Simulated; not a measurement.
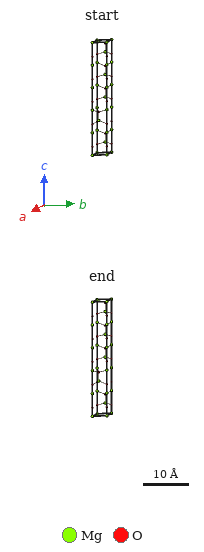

The structure of crystalline MgO (a generated structure, set up in P3m1) before (top) and after (bottom) a relaxation, at one scale.

Style: ball-and-stick. Shown: the cell of the calculation, slightly off an axis.

Case: stacking ABACABABAB.

Level of theory: DFT PBE, scalar-relativistic, plane waves, PAW. (plane-wave cutoff 420 eV; k-point mesh 12 × 12 × 1; occupations gaussian; smearing width 0.02 eV; no spin polarisation; cell and atoms relaxed; force threshold 0.01 eV/Å; at most 45 steps)

**Summarise the run.**

The run was cut off at its time limit before the relaxation converged, so the last structure is only a point on the way. The atom that moves furthest relative to the cell is an O atom (0.054 Å along +c). By element the largest moves are O 0.054 Å, Mg 0.053 Å. The drawn cell changes as follows: a = b 3.314 → 3.294 Å (−0.6 %), c 25.619 → 25.985 Å (+1.4 %); the volume changes by +0.2 %. Near-neighbour distances that change, for instance: Mg–O 1.921 → 2.019 Å, Mg–O 2.018 → 1.991 Å. The space group stays P3m1 (No. 156). The energy falls by 0.273 eV per cell of the calculation in 3 accepted moves (4 points after the start). The largest force component goes from 0.82 to 0.024 eV/Å. The pressure goes from 0.96 to 0.07 GPa. The line search rejected the trial step at point 3 of the run, counted from 0. The run took 10 min on 1 thread of AMD EPYC (Zen 3), on a shared host, peak memory 0.66 GiB.
